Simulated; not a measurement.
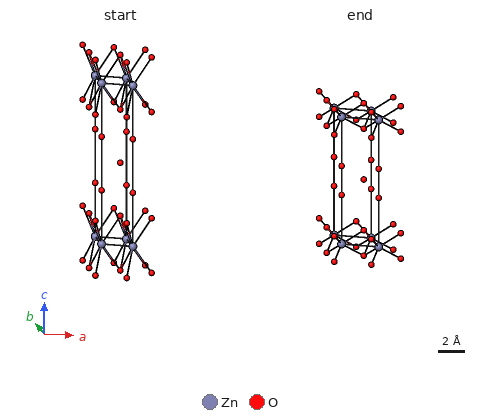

The structure of a crystal of ZnO$_{5}$ (a generated structure, set up in P-6m2) (coarse preliminary run) before (left) and after (right) a relaxation, at one scale.

Style: ball-and-stick. Shown: the cell of the calculation, slightly off an axis.

Method: DFT PBE, scalar-relativistic, plane waves, PAW.

Input file:
```yaml
crystal:
  lattice:
    - [2.64252745, 0.0, 0.0]
    - [-1.32126373, 2.28849591, 0.0]
    - [0.0, 0.0, 13.22290626]
  atoms:
    - { symbol: Zn, position: [0.0, 0.0, 0.0] }
    - { symbol: O, position: [0.66666667, 0.33333333, 0.16976275], spin: 1.0 }
    - { symbol: O, position: [0.0, 0.0, 0.33336717], spin: 1.0 }
    - { symbol: O, position: [0.66666667, 0.33333333, 0.5], spin: 1.0 }
    - { symbol: O, position: [0.0, 0.0, 0.66663283], spin: 1.0 }
    - { symbol: O, position: [0.66666667, 0.33333333, 0.83023725], spin: 1.0 }
basis:
  ecutwfc: 420
kpoints:
  mp_grid: { grid: [6, 6, 2] }
hamiltonian:
  xc: pbe
scf:
  occupations: { method: gaussian, width: 0.1 }
  lower_state_search: "off"
output:
  forces: true
  stress: true
  eigenvalues: true
  populations: true
magnetization:
  spin_polarized: true
relax:
  adjacent_minimum: "off"
  f_tol: 0.04
  max_steps: 70
  cell: { stress_tol: 0.4 }
```

Command:
```bash
dft run input.yaml --threads 1 --pin off --max-ram 2560MiB --backend cpu --events-out ev --progress --plain --runs-dir out
```

Question: Summarise the run.

Answer: Over 14 accepted moves (17 points after the start) the energy falls by 3.909 eV per cell of the calculation. The largest force component goes from 0.96 to 0.013 eV/Å. The pressure goes from −7.04 to 0.10 GPa. The SCF was repeated 3 times at an unchanged geometry on a basis and grid sized afresh for the cell, which shifted the energy by 0.161 eV per cell of the calculation at most. The largest moves relative to the cell, 0.73 Å, are those of O2 and O6. O2 goes along −c. Zn stays in place. Cell: a = b 2.643 → 3.131 Å (+18.5 %), c 13.223 → 10.435 Å (−21.1 %). Volume +10.8 %. Among the contacts that change: Zn1–O2 2.714 → 2.089 Å. The space group stays P-6m2 (No. 187).

Limits of the set-up: the k-point mesh may be coarse for a cell with partly filled bands.

The PBE cell relaxation behind this (6 atoms in its input) took 5.4 min of wall time on one thread of Arm Neoverse N1, with a peak memory of 0.35 GiB. The host was shared with other jobs. The program was a development build.
